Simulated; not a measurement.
InGaP₂ (space group P-4m2, No. 115). Coordinates: the input geometry of an electronic-structure calculation (not necessarily at equilibrium); the starting structure was generated, so it need not be a known form of this composition.

```
Ga P In
1.0
     4.00433    0.00000    0.00000
     0.00000    4.00433    0.00000
     0.00000    0.00000    5.71260
Ga P In
1 2 1
Direct
  0.00000 0.00000 0.00000
  0.00000 0.50000 0.22865
  0.50000 0.00000 0.77135
  0.50000 0.50000 0.50000
```

Describe how the polyhedra about Ga are linked (bonds: Ga–P below 2.7 Å).

Ga: GaP4 tetrahedron, sharing corners with four neighbours.

They form layers of corner-sharing tetrahedra parallel to (001). Their corner atoms also have In as close neighbours (those links are not drawn).

Centre to centre across a shared corner: 4.00 Å.

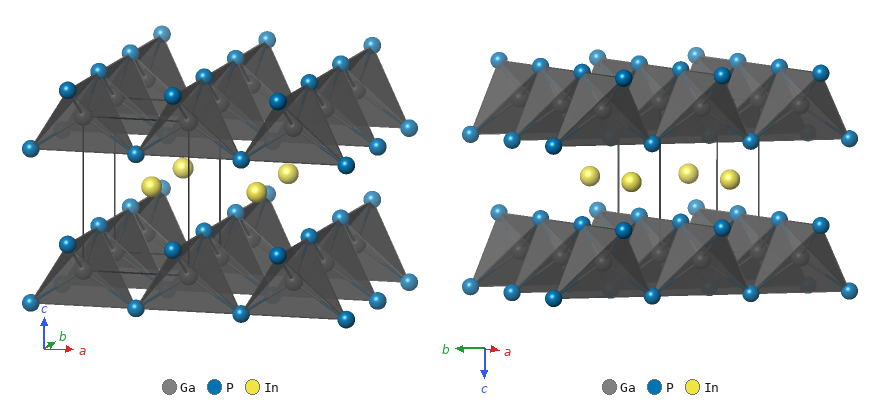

Polyhedra are drawn about Ga (bonds: Ga–P below 2.7 Å); other atoms are plain spheres. Two views of the same piece.

Cost: the HSE06 single point behind this (4 atoms in its input) took 11 s (wall time) on 4 threads (processor not recorded). Command: `dft run input.yaml --threads 4 --pin off --max-ram 3686MiB --backend cpu --events-out ev --progress --plain --runs-dir out`. The program was a development build.
